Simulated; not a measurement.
**GaAs: density, localisation and related maps**

Input file:

```
crystal:
  lattice:
    - [1.797545415, -6.2136000515, 0.0]
    - [1.797545415, 6.2136000515, 0.0]
    - [0.0, 0.0, 3.6046506719]
  atoms:
    - { symbol: Ga, position: [0.3293055841, 0.6706944159, 0.75] }
    - { symbol: Ga, position: [0.6706944159, 0.3293055841, 0.25] }
    - { symbol: As, position: [0.8805007859, 0.1194992141, 0.25] }
    - { symbol: As, position: [0.1194992141, 0.8805007859, 0.75] }
kpoints:
  mp_grid: { grid: [8, 8, 8] }
  band_path:
    path:
      - [0.0, 0.0, 0.0]
      - [-0.5, 0.5, 0.0]
      - [-0.27092248, 0.72907752, 0.0]
      - [0.27092248, 0.27092248, 0.0]
      - [0.0, 0.0, 0.5]
      - [0.27092248, 0.27092248, 0.5]
      - [-0.27092248, 0.72907752, 0.5]
      - [-0.5, 0.5, 0.5]
      - [0.0, 0.5, 0.0]
    npoints: 1
hamiltonian:
  xc: r2scan
  dispersion: rvv10
scf:
  occupations: { method: fermi_dirac, width: 0.03 }
  n_extra_bands: 5
output:
  forces: true
  stress: true
  eigenvalues: true
  write_density: true
  write_potential: true
  elf: true
  volumetric_format: npy
```

Launched as:

```sh
dft run input.yaml --threads 2 --pin off --max-ram 2211MiB --backend cpu --events-out ev --progress --plain --runs-dir out
```

Below, planes, directions and counts refer to the conventional cell (a = 3.60 Å, b = 12.43 Å, c = 3.60 Å, α = 90.00°, β = 90.00°, γ = 90.00°).

Space group Cmcm; a cell that goes back to a database of computed crystals (as listed there, or changed since), not necessarily the ambient phase; started from the TlCl-63 prototype, which need not be the ambient phase.

Level of theory: DFT, r2SCAN+rVV10, plane waves, PAW.

The density is the valence pseudo-density of a PAW calculation; it isn't the true density close to the nuclei.

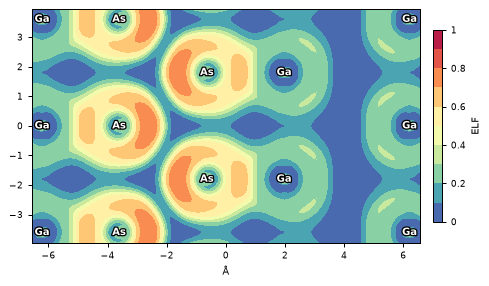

Figure 1. ELF on the (100) plane of the conventional cell.

Describe what can be read from this map.

- Atoms in the plane: Ga and As.
- Ga–As (2.61 Å): the ELF peaks at about 0.70 in the valence shell of As, 1.2 Å from its nucleus, and is about 0.65 at the midpoint.

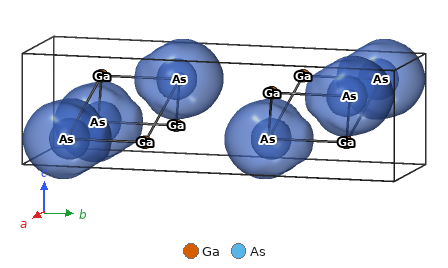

Figure 2. Isosurface of the electron localisation function at 0.55 (blue), seen slightly off an axis. Only the valence region is drawn (cores and ρ < 0.01 e/Å³ removed). Sticks mark near contacts.

Identify the bonds, lone pairs and shells in this picture.

The ELF exceeds this value in four regions on As in which the atom's valence shell and bonds are merged, counted in one cell of 8 atoms. Any copies at cell faces, edges or corners count once.

Timing: the r2SCAN+rVV10 single point behind this (4 atoms in its input) took 69 s (wall time) on 2 threads of AMD EPYC (Zen 3), with a peak memory of 1 GiB. The host was shared, so the time is rough. The program was a development build.
